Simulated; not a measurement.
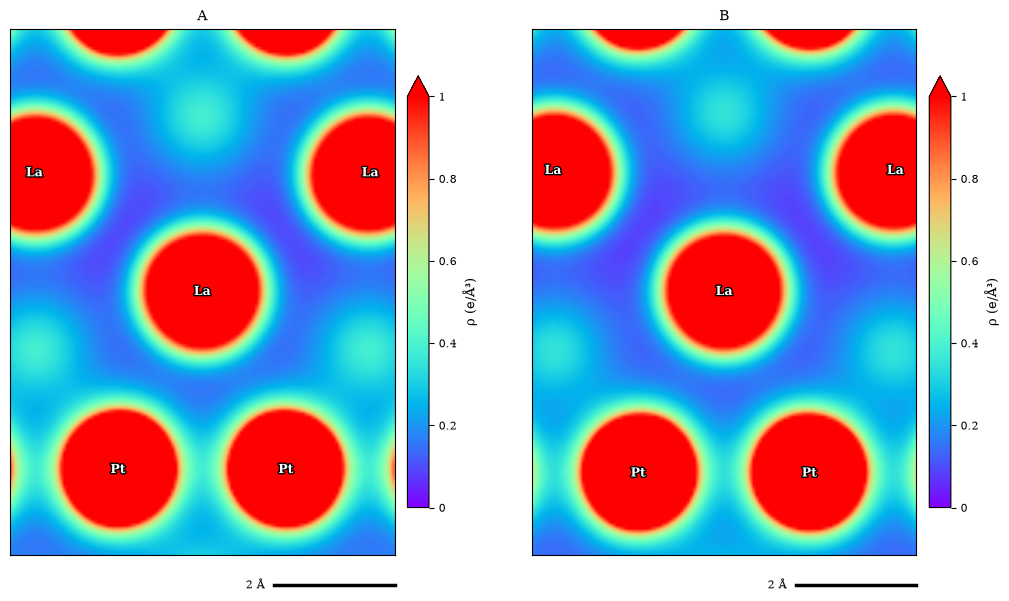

LaPt₂. The valence electron density of two cells that differ in size, on the (11̄0) plane of each (indices in the axes of the calculation cell), at one length scale and on one colour scale: B has 21.5 Å³ an atom and A 20.2.

Computed with DFT PBE, scalar-relativistic, plane waves, PAW.

In a PAW calculation such maps are meaningful between the atoms, not at the nuclei.

Question: What does the compression do to the bonding and the properties?

Answer: From the larger cell to the smaller, the shortest La–La contact goes from 3.47 to 3.40 Å, and the density at its midpoint from 0.09 to 0.1 e/Å³; La–Pt goes from 3.32 to 3.26 Å, and the density at its midpoint from 0.16 to 0.18 e/Å³; Pt–Pt goes from 2.83 to 2.78 Å, and the density at its midpoint from 0.35 to 0.39 e/Å³; the pressure goes from −7 to 0.0 GPa.

Timing: of two timed runs behind this (PBE single point; inputs of 6 atoms), the shorter took 24 s of wall time and the longer 1.7 min, on one thread of AMD EPYC 7R43 (Zen 3). The hosts were shared, and the program was a development build.
